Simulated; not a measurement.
Given this structure, the input geometry of an electronic-structure calculation (not necessarily at equilibrium); the starting structure was generated, so it need not be a known form of this composition, written in its standard cell:

```yaml
crystal:
  lattice:
    - [6.26396, 0.00000, 0.00000]
    - [0.00000, 6.26396, 0.00000]
    - [0.00000, 0.00000, 6.26396]
  atoms:
    - { symbol: Lu, position: [0.00000, 0.00000, 0.00000] }
    - { symbol: As, position: [0.25000, 0.25000, 0.75000] }
    - { symbol: Lu, position: [0.00000, 0.50000, 0.50000] }
    - { symbol: As, position: [0.25000, 0.75000, 0.25000] }
    - { symbol: Lu, position: [0.50000, 0.00000, 0.50000] }
    - { symbol: As, position: [0.75000, 0.25000, 0.25000] }
    - { symbol: Lu, position: [0.50000, 0.50000, 0.00000] }
    - { symbol: As, position: [0.75000, 0.75000, 0.75000] }
```

Question: What does the kinematic electron diffraction pattern along [221] look like at 200 kV (B = 0.8 Å²)?

Answer: The spots form a centred rectangular net whose two shortest vectors correspond to d = 2.21 Å and 1.40 Å, 71.6° apart. They are -2 2 0 and -2 0 4. The pattern has symmetry 2mm. The lattice centring (F) removes all reflections that break h + k = 2n, h + l = 2n.

Strongest reflections with d > 0.80 Å, one of each family (|F|² from tabulated Gaussian fits of the electron scattering factors, times a small damping for the curvature of the Ewald sphere):

```tsv
hkl	d (Å)	I (strongest = 100)
2 -2 0	2.215	100
4 -4 0	1.107	20
2 0 -4	1.401	3
4 -2 -4	1.044	2
```

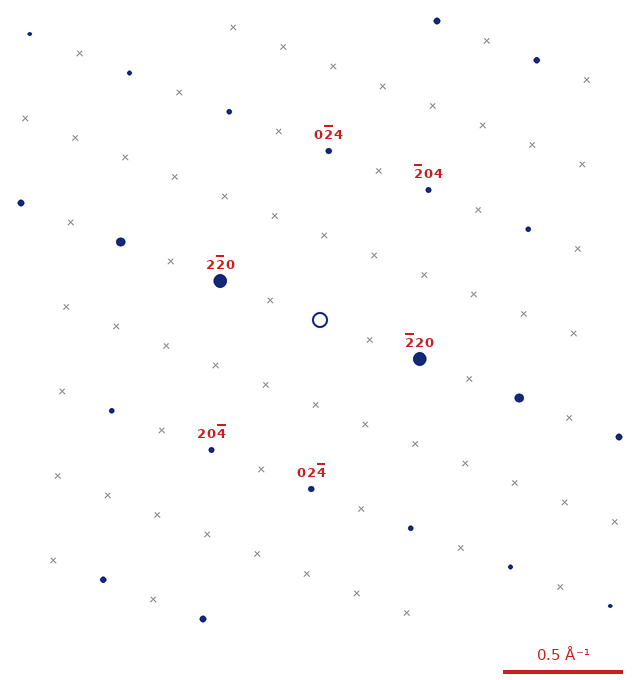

Calculated pattern, seen from the source side with [221] pointing towards the source; crosses mark the places of extinct reflections.

Timing: the PBEsol single point behind this (2 atoms in its input) took 12 s of wall time on 4 threads (processor not recorded). The program was a development build.
